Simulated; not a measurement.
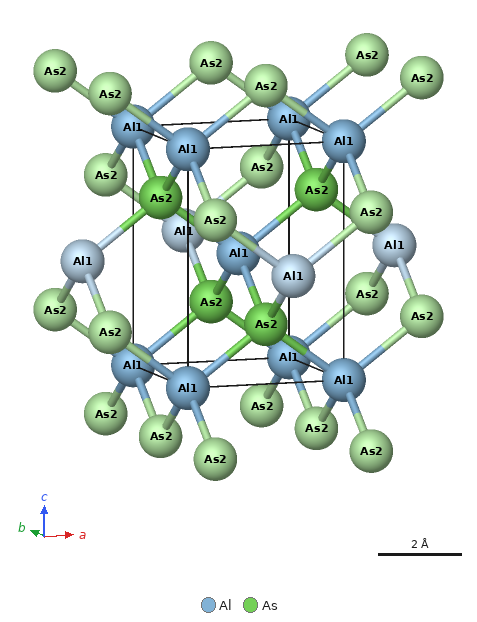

Figure 1. The structure (ball-and-stick view of the cell 2 times as large as that of the calculation, set on its symmetry axes, seen slightly off an axis; neighbours outside the cell are drawn fainter; atoms are numbered from 1 in the order of the input). Near neighbours in the crystal (not all of them lie inside the picture): Al has 4 As at 2.49 Å; As has 4 Al at 2.49 Å.

**What a change does: band-structure calculation on AlAs**

System: AlAs (I-4m2, 2 atoms in the cell).
Method of run A: DFT, r2SCAN, plane waves, PAW, no spin polarisation.

The structure was built on a prototype by a generator. The geometry comes from this level: r2SCAN (a point of a series of strains). Text and figures count atoms from 1; the logs count them from 0 in places.

### The input, run A
```yaml
crystal:
  lattice:
    - [0.0, 2.8389246378, 2.9317574734]
    - [2.8389246378, 0.0, 2.9317574734]
    - [2.8389246378, 2.8389246378, 0.0]
  atoms:
    - { symbol: Al, position: [0.0, 0.0, 0.0] }
    - { symbol: As, position: [0.25, 0.25, 0.25] }
kpoints:
  mp_grid: { grid: [8, 8, 8] }
  band_path:
    path:
      - [0.0, 0.0, 0.0]
      - [-0.5, -0.5, 0.0]
      - [-0.375, -0.375, 0.25]
      - [-0.375, 0.0, 0.375]
      - [0.0, 0.0, 0.5]
      - [-0.5, -0.25, 0.25]
    npoints: 1
hamiltonian:
  xc: r2scan
scf:
  occupations: { method: fixed }
  n_extra_bands: 4
output:
  forces: true
  stress: true
  eigenvalues: true
```

Hardware: 4 threads of an Arm (aarch64) CPU, shared host.

### Output, shortened to warnings, some set-up lines, iterations and results (run A)
```
Basis set: ecut = 500 eV, 1227 PW (Γ), exchange–correlation on 120×120×120 points (64 copies of the dense FFT grid, shifted against one another)
Symmetry: 8 space group operations
k-points: 59 of 512 (time reversal used)
Initial density: superposition of atomic densities (neutral atoms: chi_scale 0, normalization atom), corrected by the library's trained network
[...]
SCF iter   1: F=—  HF=-5406.207827 eV  |F-HF|=—  |Δ(HF+E_count)|=         —  Δρ=3.11e-3  dr2=9.22e-3  dr2_τ=7.83e-3  ethr=1.77e-3  ⟨swp⟩=4.9  Hψ=3983  notcnv=0  defer=112
SCF iter   2: F=—  HF=-5406.225975 eV  |F-HF|=—  |Δ(HF+E_count)|=   1.81e-2  Δρ=1.47e-3  dr2=1.03e-3  dr2_τ=2.83e-5  ethr=5.12e-5  ⟨swp⟩=2.4  Hψ=1921  notcnv=0  defer=115
SCF iter   3: F=—  HF=-5406.225918 eV  |F-HF|=—  |Δ(HF+E_count)|=   5.71e-5  Δρ=6.91e-4  dr2=1.78e-4  dr2_τ=2.71e-6  ethr=5.70e-6  ⟨swp⟩=3.0  Hψ=1417  notcnv=0  defer=117
SCF iter   4: F=—  HF=-5406.225959 eV  |F-HF|=—  |Δ(HF+E_count)|=   4.11e-5  Δρ=1.12e-4  dr2=3.42e-6  dr2_τ=5.28e-8  ethr=9.89e-7  ⟨swp⟩=2.0  Hψ=1065  notcnv=0  defer=117
SCF iter   5: F=—  HF=-5406.225960 eV  |F-HF|=—  |Δ(HF+E_count)|=   1.20e-6  Δρ=1.75e-5  dr2=1.17e-7  dr2_τ=7.66e-10  ethr=1.90e-8  ⟨swp⟩=2.8  Hψ=1331  notcnv=0
SCF iter   6: F=-5406.225960 eV  HF=-5406.225960 eV  |F-HF|=3.45e-9  |Δ(HF+E_count)|=   6.50e-8  Δρ=4.06e-6  dr2=4.50e-9  dr2_τ=1.75e-10  ethr=5.56e-10  ⟨swp⟩=6.1  Hψ=3856  …
SCF 1 converged in 6 iterations: F = -5406.225960 eV  dr2 = 4.50e-9
NSCF: frozen V_eff on 6 k-points
SCF converged after 6 iterations
Free energy (F): -5406.225960 eV
Harris-Foulkes:  -5406.225960 eV  (|F-HF|=3.45e-9)
Internal energy: -5406.225960 eV  (E = F + TS)
E sigma→0 (E₀):  -5406.225960 eV
Fermi energy:    5.773425 eV
--- Per-component energies (eV) ---
  E_band       = -284.293077
  E_kinetic    = 125.871032
  E_local      = -2147.248772  (includes V_loc(G=0)·N_el)
  E_nonlocal   = -660.309562
  E_hartree    = 1145.524896
  E_xc         = -110.763187
  E_vxc        = -115.065380  (∫ρ·V_xc dr)
  E_paw        = -2321.229514  (= ΣΔE_a)
  E_vpaw       = 215.869454  (= ΣTr[D̂ρ^β])
  E_aug_tail   = -0.000007  (compensation charges beyond the density's cutoff)
  E_vtau       = 5.538388  (kinetic-family band-sum trace: ∫τ·v_τ [+ j·A + Jᵃ·Aᵃ] dr)
  E_ewald      = -1436.553331
  E_core_change = -1.517516  (= ΣΔE_core)
  E_smearing   = -0.000000  (= −TS)
  E_closure    = 0.000000  (closes the sum)
  Σ components = -5406.225960   (vs F -5406.225960, Δ=0.00e0)
--- Forces (eV/Å), atoms counted from 1 ---
  atom   1  Al    -0.00000000     0.00000000    -0.00000000
  atom   2  As     0.00000000     0.00000000     0.00000000
  max |Σ_I F_I| component: 1.87e-16 eV/Å
--- Stress (GPa, compression-positive) ---
       -1.597609      -0.000000      -0.000000
        0.000000      -1.597609      -0.000000
       -0.000000      -0.000000      -3.715505
  P = ⅓ Tr σ = -2.3036 GPa (-23.036 kbar)
```

The input of run B differs as follows (lines with − go, lines with + come):
```diff
-  xc: r2scan
+  xc: pbe
-  occupations: { method: fixed }
+  occupations: { method: fermi_dirac, width: 0.02 }
```

How does run B compare with run A?

The total energies belong to different methods, so their difference says nothing on which is more stable or more accurate. The gap on the mesh goes from 1.75 to 1.41 eV. The pressure goes from −2.30 to −0.39 GPa. The functional changes from r2SCAN to PBE. The number of SCF iterations is the same. The default cutoff goes from 500 to 420 eV with the change. The plane waves at Γ go from 1227 to 909.

### Output, shortened to warnings, some set-up lines, iterations and results (run B)
```
Basis set: ecut = 420 eV, 909 PW (Γ), exchange–correlation on 60×60×54 points (8 copies of the dense FFT grid, shifted against one another)
Symmetry: 8 space group operations
k-points: 59 of 512 (time reversal used)
Initial density: superposition of atomic densities (neutral atoms: chi_scale 0, normalization atom), corrected by the library's trained network
[...]
SCF iter   1: F=—  HF=-5394.609137 eV  |F-HF|=—  |Δ(HF+E_count)|=         —  Δρ=1.80e-3  dr2=2.87e-3  ethr=1.77e-3  ⟨swp⟩=6.1  Hψ=4791  notcnv=0
SCF iter   2: F=—  HF=-5394.608232 eV  |F-HF|=—  |Δ(HF+E_count)|=   9.06e-4  Δρ=5.33e-4  dr2=1.36e-4  ethr=1.59e-5  ⟨swp⟩=2.0  Hψ=1643  notcnv=0
SCF iter   3: F=—  HF=-5394.608275 eV  |F-HF|=—  |Δ(HF+E_count)|=   4.34e-5  Δρ=2.12e-4  dr2=1.70e-5  ethr=7.58e-7  ⟨swp⟩=1.6  Hψ=838  notcnv=0
SCF iter   4: F=—  HF=-5394.608285 eV  |F-HF|=—  |Δ(HF+E_count)|=   1.00e-5  Δρ=2.91e-5  dr2=2.13e-7  ethr=9.43e-8  ⟨swp⟩=2.0  Hψ=1000  notcnv=0
SCF iter   5: F=-5394.608285 eV  HF=-5394.608285 eV  |F-HF|=2.52e-8  |Δ(HF+E_count)|=   2.85e-7  Δρ=3.43e-6  dr2=7.08e-9  ethr=1.18e-9  ⟨swp⟩=2.0  Hψ=1298  notcnv=0
SCF iter   6: F=-5394.608285 eV  HF=-5394.608285 eV  |F-HF|=7.44e-10  |Δ(HF+E_count)|=   1.04e-8  Δρ=1.13e-6  dr2=4.30e-10  ethr=3.93e-11  ⟨swp⟩=1.7  Hψ=2383  notcnv=0
SCF 1 converged in 6 iterations: F = -5394.608285 eV  dr2 = 4.30e-10
NSCF: frozen V_eff on 6 k-points
SCF converged after 6 iterations
Free energy (F): -5394.608285 eV
Harris-Foulkes:  -5394.608285 eV  (|F-HF|=7.44e-10)
Internal energy: -5394.608285 eV  (E = F + TS)
E sigma→0 (E₀):  -5394.608285 eV
Fermi energy:    6.685667 eV
--- Per-component energies (eV) ---
  E_band       = -273.499386
  E_kinetic    = 125.615556
  E_local      = -2145.152588  (includes V_loc(G=0)·N_el)
  E_nonlocal   = -660.063100
  E_hartree    = 1143.142038
  E_xc         = -118.560601
  E_vxc        = -107.732121  (∫ρ·V_xc dr)
  E_paw        = -2303.036266  (= ΣΔE_a)
  E_vpaw       = 227.548697  (= ΣTr[D̂ρ^β])
  E_aug_tail   = 0.000006  (compensation charges beyond the density's cutoff)
  E_ewald      = -1436.553331
  E_smearing   = -0.000000  (= −TS)
  E_closure    = 0.000000  (closes the sum)
  Σ components = -5394.608285   (vs F -5394.608285, Δ=0.00e0)
--- Forces (eV/Å), atoms counted from 1 ---
  atom   1  Al    -0.00000000     0.00000000    -0.00000000
  atom   2  As     0.00000000    -0.00000000     0.00000000
  max |Σ_I F_I| component: 1.57e-16 eV/Å
--- Stress (GPa, compression-positive) ---
        0.236105      -0.000000      -0.000000
        0.000000       0.236105      -0.000000
       -0.000000      -0.000000      -1.655381
  P = ⅓ Tr σ = -0.3944 GPa (-3.944 kbar)
```

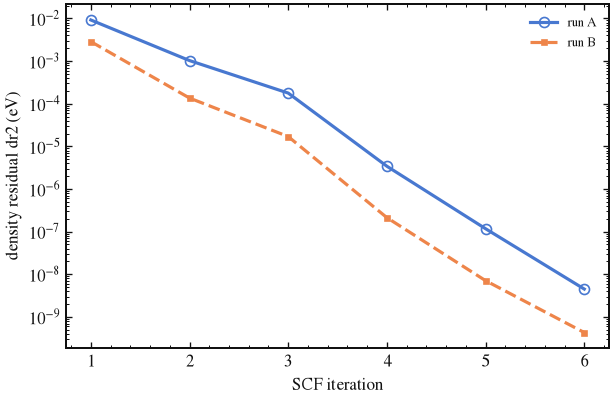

Figure 2. Convergence of the two runs: density residual dr2 against the SCF iteration. Run A takes 6 iterations in all, and run B takes 6.

### The two runs side by side

| quantity | run A | run B |
| --- | --- | --- |
| outcome | converged | converged |
| free energy per atom (eV) | −2703.1130 | −2697.3041 |
| gap on the mesh (eV) | 1.75 | 1.41 |
| pressure (GPa) | −2.30 | −0.39 |
| largest force (eV/Å) | 0.000 | 0.000 |
| SCF iterations | 6 | 6 |
| irreducible k-points | 59 | 59 |
| plane waves at Γ | 1227 | 909 |
| wall time (shared host) | 3.2 s | 1.5 s |
